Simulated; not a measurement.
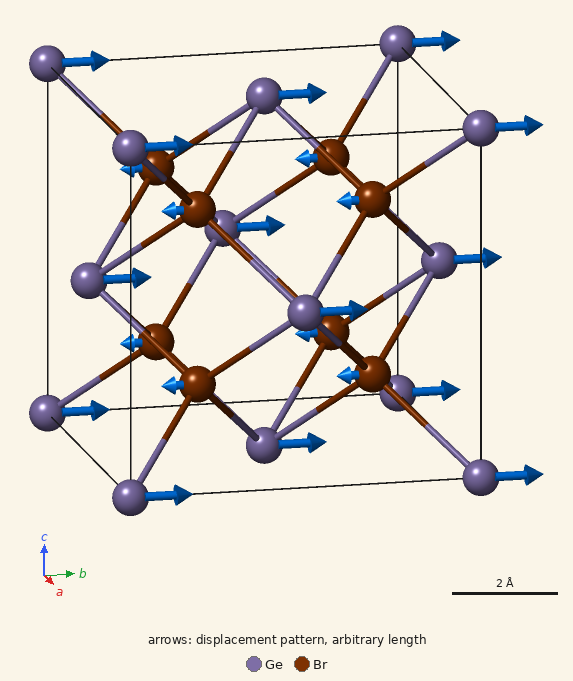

The lowest optical mode of crystalline GeBr₂ (a generated structure) at a fixed volume, space group Fm-3m (No. 225), at the zone centre. Displacements are drawn as blue arrows; their common scale and sign are arbitrary. The picture is a ball-and-stick view of the conventional cell (4 times the calculation's cell), seen slightly off an axis. Lengths and directions refer to the drawn axes.

Theory: DFT PBEsol, spin-orbit coupling, plane waves, PAW.

Input file:
```yaml
crystal:
  lattice:
    - [0.0, 3.4416, 3.4416]
    - [3.4416, 0.0, 3.4416]
    - [3.4416, 3.4416, 0.0]
  atoms:
    - { symbol: Ge, position: [0.0, 0.0, 0.0] }
    - { symbol: Br, position: [0.25, 0.25, 0.25] }
    - { symbol: Br, position: [0.75, 0.75, 0.75] }
basis:
  ecutwfc: 420
kpoints:
  mp_grid: { grid: [8, 8, 8] }
hamiltonian:
  xc: pbesol
scf:
  occupations: { method: fixed }
output:
  eigenvalues: true
magnetization:
  noncollinear: true
  spin_orbit: true
phonons:
  method: dfpt
  dielectric: true
  rigid_motions: translations
  eigenvectors: true
```

Launched with:
```bash
dft run input.yaml --threads 1 --pin off --max-ram 2560MiB --backend cpu --events-out ev --progress --plain --runs-dir out
```

Frequencies are those without the non-analytic (LO–TO) term.

### Is this crystal at a minimum with respect to the drawn distortion?

No. This is the T₁u mode (triply degenerate; one member of the set is drawn) at 51i cm⁻¹, the lowest optical level, infrared-active by symmetry. The Ge sublattice moves against the Br sublattice, along b; the kinetic energy is shared as Ge 69 %, Br 31 %. The frequency is imaginary, so the structure is unstable against this distortion. Freezing in the drawn pattern lowers the space group from Fm-3m to I4mm (No. 107). Its infrared intensity is 26 (D/Å)²/amu for the set. The value is the transverse one; the longitudinal partner lies at 162 cm⁻¹.

Cost: the PBEsol phonon run with spin-orbit coupling behind this took 13 min of wall time on one thread of AMD EPYC 7R43 (Zen 3), with a peak memory of 2 GiB. The host was shared with other jobs. The program was a development build.
